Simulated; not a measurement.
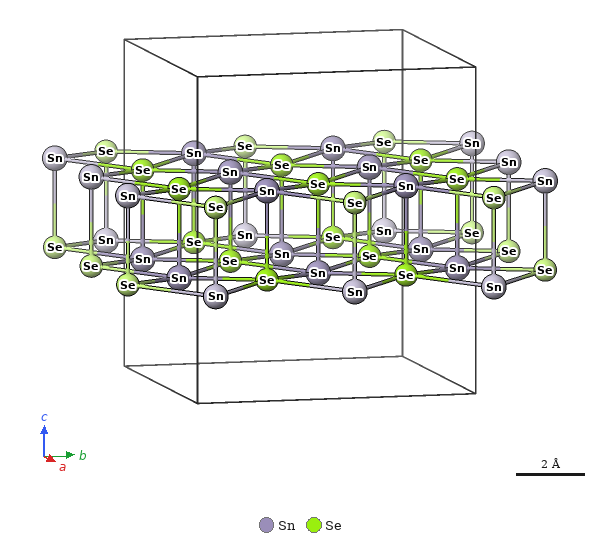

The structure as given in the input (ball-and-stick view of the 2 × 2 repeat of the cell, with the vacuum cut short, seen slightly off an axis; neighbours outside the cell are drawn fainter). Near neighbours in the crystal (not all of them lie inside the picture): Sn has 5 Se at 2.68 to 3.03 Å; Se has 5 Sn at 2.68 to 3.03 Å.

**Single-point calculation, with input and output: SnSe (part 1 of 2)**

The run: single-point calculation of SnSe (P4/nmm, 4 atoms in the cell). Method and program: DFT, r2SCAN, all-electron LAPW, spin-polarised.

**What the program printed**
```
Sn: projections on atomic orbitals take those of the free atom 1s2 2s2 2p6 3s2 3p6 3d10 4s2 4p6 4d10 5s2 5p2, of charge +0.00 (hamiltonian.pseudopotentials.projection_atoms)
Se: projections on atomic orbitals take those of the free atom 1s2 2s2 2p6 3s2 3p6 3d10 4s2 4p4, of charge +0.00 (hamiltonian.pseudopotentials.projection_atoms)
LAPW: plane waves up to 8.602 Å⁻¹, error target 5.0e-4 eV per atom; small_component_spin mean_spin; Se in spheres of 1.289 Å, 24 of its electrons in bands, Dirac shells []; Sn in spheres of 1.389 Å, 22 of its electrons in bands, Dirac shells [] (how accurate: hamiltonian.pseudopotentials.lapw.basis_error, Limitations)
Engine: dft, x86_64-unknown-linux-gnu
Pseudopotentials: kind: all_electron
Pseudopotential: Sn, LAPW, valence charge 22, lapw/all_electron/scalar/gaussian/Sn, Koelling and Harmon's equation, gaussian nucleus
Pseudopotential: Se, LAPW, valence charge 24, lapw/all_electron/scalar/gaussian/Se, Koelling and Harmon's equation, gaussian nucleus
Functional definition: r2SCAN
  parameter k0 = 0.174
  parameter k1 = 0.065
  parameter a1 = 4.9479
  exchange = r2scan_x(k0 = k0, k1 = k1, a1 = a1)
  correlation = r2scan_c
Crystal: 4 atoms, lattice volume = 201.890 Å³
Basis set: ecut = 281.91881703956096 eV, 2123 PW (Γ), exchange–correlation at level 3
Bands: 61, of which v1, the nominal top of the filled ones, is band 46 counted from 1 (45 counted from 0)
Symmetry: 8 space group operations
Space group: P4mm (ITA 99), of the structure as read, at distance tolerance 5.9e-5 Å
Magnetic group: BNS 99.163 (UNI 823), of the structure as read, at distance tolerance 5.9e-5 Å
k-points: 3 of 4
Non-local potential: Sn, projectors of the file, none
Non-local potential: Se, projectors of the file, none
Initial density: superposition of atomic densities (neutral atoms: chi_scale 0, normalization atom)
Starting moments: Σ|m| = 9.5 μB on 4 of 4 sites
Initial wavefunctions: plane waves of lowest kinetic energy (no species holds an atomic orbital)
Functional: x = r2scan, c = r2scan; τ floored in thin density (d = 2e-4 eV/Å³)
spin=Collinear: LDOS preconditioning applied to the charge; magnetization (m = ρ↑ − ρ↓) channel mixes plain (no charge-response kernel on spin).
iter 1 solved again at ethr=2.09e-3 eV; its pass at ethr=1.00e-1 eV (dr2=1.93e0 eV) is discarded
SCF iter   1: F=—  HF=-468497.329587 eV  |F-HF|=—  |Δ(HF+E_count)|=         —  Δρ=4.44e-2 (↑4.44e-2 ↓3.38e-2)  dr2=1.93e0  dr2_τ=1.64e1  dr2_m=2.73e0  M=0.000 μB ∫|m|=1.411 μB  β_m=0.30  ethr=2.09e-3  ⟨swp⟩=2.0  Hψ=2269  notcnv=0
SCF iter   2: F=—  HF=-468498.643805 eV  |F-HF|=—  |Δ(HF+E_count)|=    1.31e0  Δρ=3.22e-2 (↑3.22e-2 ↓2.51e-2)  dr2=8.78e-1  dr2_τ=8.44e0  dr2_m=1.49e0  M=0.000 μB ∫|m|=1.115 μB  β_m=0.30  ethr=2.09e-3  ⟨swp⟩=3.0  Hψ=1139  notcnv=0  κ⁻¹=1.0e0(r=1)
SCF iter   3: F=—  HF=-468499.521563 eV  |F-HF|=—  |Δ(HF+E_count)|=   8.78e-1  Δρ=2.07e-2 (↑2.07e-2 ↓2.02e-2)  dr2=6.09e-1  dr2_τ=4.24e0  dr2_m=7.46e-1  M=0.000 μB ∫|m|=1.049 μB  β_m=0.30  ethr=9.54e-4  ⟨swp⟩=3.0  Hψ=1149  notcnv=0  κ⁻¹=1.9e-1(r=2)
iter 4 solved again at ethr=4.74e-5 eV; its pass at ethr=6.62e-4 eV (dr2=4.36e-2 eV) is discarded
SCF iter   4: F=—  HF=-468499.945018 eV  |F-HF|=—  |Δ(HF+E_count)|=   4.23e-1  Δρ=1.61e-2 (↑1.61e-2 ↓1.47e-2)  dr2=4.36e-2  dr2_τ=2.23e0  dr2_m=4.30e-1  M=0.000 μB ∫|m|=0.810 μB  β_m=0.30  ethr=4.74e-5  ⟨swp⟩=2.0  Hψ=1853  notcnv=0  κ⁻¹=5.7e-3(r=3)
SCF iter   5: F=—  HF=-468500.238033 eV  |F-HF|=—  |Δ(HF+E_count)|=   2.93e-1  Δρ=1.14e-2 (↑1.13e-2 ↓1.14e-2)  dr2=2.75e-3  dr2_τ=1.16e0  dr2_m=2.37e-1  M=0.000 μB ∫|m|=0.668 μB  β_m=0.30  ethr=4.74e-5  ⟨swp⟩=3.0  Hψ=1151  notcnv=0  κ⁻¹=6.8e-4(r=4)
SCF iter   6: F=—  HF=-468500.391657 eV  |F-HF|=—  |Δ(HF+E_count)|=         —  Δρ=8.71e-3 (↑8.71e-3 ↓8.35e-3)  dr2=1.89e-3  dr2_τ=6.07e-1  dr2_m=1.34e-1  M=0.000 μB ∫|m|=0.542 μB  β_m=0.30  ethr=2.99e-6  ⟨swp⟩=3.0  Hψ=1160  notcnv=0  κ⁻¹=1.1e-4(r=5)
the basis was enlarged: its passes take 4.5 MiB over the memory plan, 2 of 2 planned eigensolver slots
SCF iter   7: F=—  HF=-468500.478606 eV  |F-HF|=—  |Δ(HF+E_count)|=   8.69e-2  Δρ=6.42e-3 (↑6.42e-3 ↓6.40e-3)  dr2=9.03e-5  dr2_τ=3.18e-1  dr2_m=7.59e-2  M=0.000 μB ∫|m|=0.447 μB  β_m=0.30  ethr=2.06e-6  ⟨swp⟩=3.2  Hψ=1158  notcnv=0  κ⁻¹=3.7e-5(r=6)
SCF iter   8: F=—  HF=-468500.529675 eV  |F-HF|=—  |Δ(HF+E_count)|=   5.11e-2  Δρ=4.92e-3 (↑4.92e-3 ↓4.79e-3)  dr2=2.12e-4  dr2_τ=1.69e-1  dr2_m=4.36e-2  M=0.000 μB ∫|m|=0.367 μB  β_m=0.30  ethr=9.82e-8  ⟨swp⟩=3.0  Hψ=1199  notcnv=0
Mixer restart at iter 8: flushing history
spin-set hold released at iteration 8 (site moments contracting): the magnetisation degrees of freedom join the quasi-Newton model from the next iteration; the mixer history was flushed
SCF iter   9: F=—  HF=-468500.560479 eV  |F-HF|=—  |Δ(HF+E_count)|=   3.08e-2  Δρ=3.73e-3 (↑3.73e-3 ↓3.66e-3)  dr2=1.09e-4  dr2_τ=8.97e-2  dr2_m=2.52e-2  M=0.000 μB ∫|m|=0.303 μB  β_m=0.30  ethr=9.82e-8  ⟨swp⟩=3.0  Hψ=1182  notcnv=0  κ⁻¹=1.0e0(r=1)
SCF iter  10: F=—  HF=-468500.608918 eV  |F-HF|=—  |Δ(HF+E_count)|=   4.84e-2  Δρ=6.38e-4 (↑6.38e-4 ↓5.04e-4)  dr2=3.37e-3  dr2_τ=1.39e-4  dr2_m=5.53e-4  M=0.000 μB ∫|m|=0.106 μB  β_m=0.30  ethr=9.82e-8  ⟨swp⟩=4.2  Hψ=1291  notcnv=0  κ⁻¹=2.9e-3(r=2)
SCF iter  11: F=—  HF=-468500.609533 eV  |F-HF|=—  |Δ(HF+E_count)|=   6.15e-4  Δρ=5.00e-4 (↑4.61e-4 ↓5.00e-4)  dr2=1.59e-4  dr2_τ=6.36e-5  dr2_m=4.24e-4  M=0.000 μB ∫|m|=0.096 μB  β_m=0.30  ethr=9.82e-8  ⟨swp⟩=3.0  Hψ=1081  notcnv=0  κ⁻¹=8.0e-5(r=3)
SCF iter  12: F=—  HF=-468500.613700 eV  |F-HF|=—  |Δ(HF+E_count)|=   4.17e-3  Δρ=8.79e-5 (↑8.79e-5 ↓7.91e-5)  dr2=3.33e-4  dr2_τ=2.12e-5  dr2_m=4.83e-6  M=0.000 μB ∫|m|=0.007 μB  β_m=0.30  ethr=9.82e-8  ⟨swp⟩=3.7  Hψ=1211  notcnv=0  κ⁻¹=7.8e-6(r=4)
SCF iter  13: F=—  HF=-468500.613672 eV  |F-HF|=—  |Δ(HF+E_count)|=   2.88e-5  Δρ=4.98e-5 (↑4.98e-5 ↓4.72e-5)  dr2=3.43e-5  dr2_τ=3.91e-6  dr2_m=3.27e-6  M=0.000 μB ∫|m|=0.005 μB  β_m=0.30  ethr=9.82e-8  ⟨swp⟩=2.0  Hψ=996  notcnv=0  κ⁻¹=4.4e-6(r=5)
SCF iter  14: F=—  HF=-468500.613684 eV  |F-HF|=—  |Δ(HF+E_count)|=   1.24e-5  Δρ=2.72e-5 (↑2.71e-5 ↓2.72e-5)  dr2=1.58e-6  dr2_τ=7.15e-7  dr2_m=1.31e-6  M=0.000 μB ∫|m|=0.003 μB  β_m=0.30  ethr=3.73e-8  ⟨swp⟩=3.0  Hψ=1017  notcnv=0  κ⁻¹=9.7e-7(r=6)
SCF iter  15: F=—  HF=-468500.613695 eV  |F-HF|=—  |Δ(HF+E_count)|=   1.09e-5  Δρ=9.15e-6 (↑6.74e-6 ↓9.15e-6)  dr2=8.52e-7  dr2_τ=5.89e-8  dr2_m=9.18e-8  M=0.000 μB ∫|m|=0.001 μB  β_m=0.30  ethr=1.72e-9  ⟨swp⟩=3.0  Hψ=1101  notcnv=0  κ⁻¹=1.1e-7(r=7)
SCF iter  16: F=—  HF=-468500.613695 eV  |F-HF|=—  |Δ(HF+E_count)|=   4.21e-7  Δρ=4.00e-6 (↑3.53e-6 ↓4.00e-6)  dr2=4.20e-8  dr2_τ=1.53e-8  dr2_m=2.45e-8  M=0.000 μB ∫|m|=0.001 μB  β_m=0.30  ethr=9.27e-10  ⟨swp⟩=3.0  Hψ=1046  notcnv=0  κ⁻¹=8.4e-8(r=8)
SCF iter  17: F=—  HF=-468500.613696 eV  |F-HF|=—  |Δ(HF+E_count)|=   1.55e-7  Δρ=1.99e-6 (↑1.99e-6 ↓1.57e-6)  dr2=2.22e-8  dr2_τ=3.94e-9  dr2_m=5.13e-9  M=0.000 μB ∫|m|=0.000 μB  β_m=0.30  ethr=4.56e-11  ⟨swp⟩=3.0  Hψ=1061  notcnv=0  κ⁻¹=7.1e-9(r=8)
SCF iter  18: F=—  HF=-468500.613696 eV  |F-HF|=—  |Δ(HF+E_count)|=   3.72e-8  Δρ=5.08e-7 (↑4.98e-7 ↓5.08e-7)  dr2=2.51e-10  dr2_τ=6.12e-10  dr2_m=4.45e-10  M=0.000 μB ∫|m|=0.000 μB  β_m=0.30  ethr=2.42e-11  ⟨swp⟩=3.0  Hψ=1056  notcnv=0  κ⁻¹=2.9e-8(r=8)
SCF iter  19: F=—  HF=-468500.613696 eV  |F-HF|=—  |Δ(HF+E_count)|=   2.91e-9  Δρ=2.88e-7 (↑2.88e-7 ↓2.32e-7)  dr2=7.11e-11  dr2_τ=1.13e-10  dr2_m=1.18e-10  M=0.000 μB ∫|m|=0.000 μB  β_m=0.30  ethr=7.86e-12 (applied; sched 1.00e-12)  ⟨swp⟩=3.0  Hψ=1010  notcnv=0  κ⁻¹=1.7e-7(r=8)
SCF iter  20: F=—  HF=-468500.613696 eV  |F-HF|=—  |Δ(HF+E_count)|=  8.15e-10  Δρ=1.37e-7 (↑1.37e-7 ↓1.12e-7)  dr2=7.93e-12  dr2_τ=1.79e-11  dr2_m=2.78e-11  M=0.000 μB ∫|m|=0.000 μB  β_m=0.30  ethr=7.72e-12 (applied; sched 1.00e-12)  ⟨swp⟩=2.0  Hψ=996  notcnv=0  κ⁻¹=3.2e-7(r=8)
SCF iter  21: F=-468500.613696 eV  HF=-468500.613696 eV  |F-HF|=1.16e-10  |Δ(HF+E_count)|=    0.00e0  Δρ=6.32e-8 (↑5.92e-8 ↓6.32e-8)  dr2=2.40e-12  dr2_τ=4.77e-12  dr2_m=6.69e-12  M=0.000 μB ∫|m|=0.000 μB  ethr=7.72e-12 (applied; sched 1.00e-12)  ⟨swp⟩=2.0  Hψ=996  notcnv=0
SCF 1 converged in 21 iterations: F = -468500.613696 eV  dr2 = 2.40e-12
```

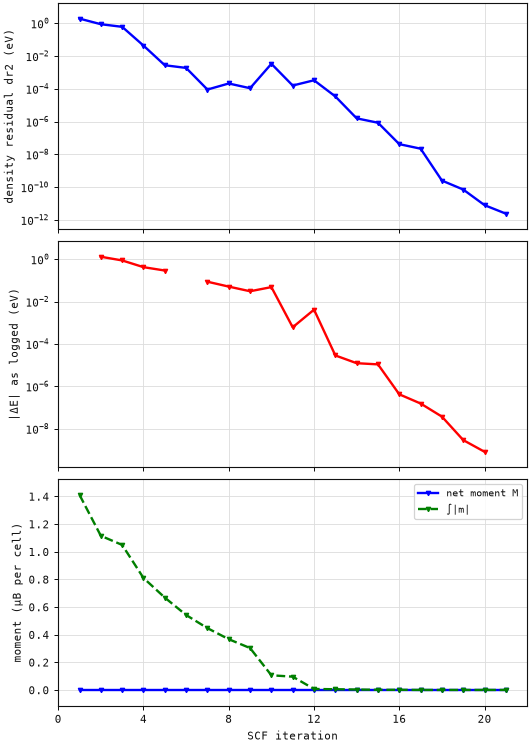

Convergence of the self-consistent field: density residual dr2, size of the energy change and magnetic moment against the SCF iteration. The residual falls unevenly and jumps up by a factor of two or more 3 times on the way down. The net moment stays at 0.0 μB per cell, and ∫|m| falls to zero.

Time and hardware: the run behind this (4 atoms in its input) took 3.3 min (wall time) on one thread of Intel Xeon 6975P-C (Granite Rapids), with a peak memory of 0.87 GiB. Launch command: `dft run input.yaml --threads 1 --pin off --max-ram 3072MiB --backend cpu --events-out ev --progress --plain --runs-dir out`. The host was shared with other jobs. The program was a development build.
